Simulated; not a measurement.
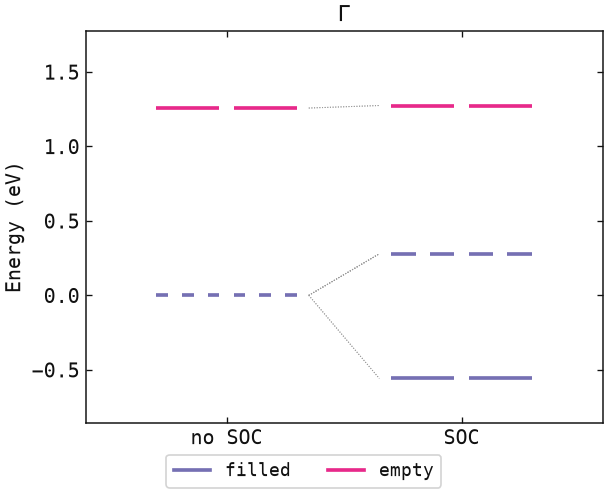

Levels at Γ, each bar one state with spin counted. Zero is the valence top without spin-orbit coupling, and the two sets are aligned on the mean of the six top valence states at Γ.

System: zincblende CdTe, space group F-43m (No. 216), 2 atoms in the primitive cell, relaxed with r2SCAN, then under −1 % hydrostatic strain; cubic a = 6.494 Å. Run without spin-orbit coupling: r2SCAN, built-in PAW set, 6×6×6 k mesh, 500 eV cutoff, fixed occupations. Run with it: r2SCAN, built-in PAW set, 6×6×6 k mesh, 500 eV cutoff, Fermi-Dirac smearing of 0.02 eV. Neither carries moments.

Q: How does spin-orbit coupling split the valence top at Γ?

A: The threefold valence top at Γ (six states with spin) splits into a fourfold level on top and a twofold one 0.84 eV below it, the split-off level.

Q: What happens to the direct gaps?

A: The vertical gap goes from 1.26 to 1.00 eV at Γ. A third of the splitting is 0.28 eV, which accounts for the change at Γ: the fourfold level rises by about that much.

Q: And the smallest gap over all k points computed?

A: It narrows from 1.26 eV (valence top at Γ, conduction bottom at Γ) to 1.00 eV.

The PAW data sets were made with another functional. LDA, GGA and most meta-GGA functionals understate gaps.

Time and hardware: of two timed runs behind this (inputs of 2 atoms), the shorter took 4 s of wall time and the longer 6 s, on 2 to 4 threads of AMD EPYC 7R13 (Zen 3) or Intel Xeon at 2.7 GHz, plus one NVIDIA H100 GPU for one of the runs. Of these: r2SCAN single point, 4 s on 4 threads. The hosts were shared, so the times are rough. The program was a development build.
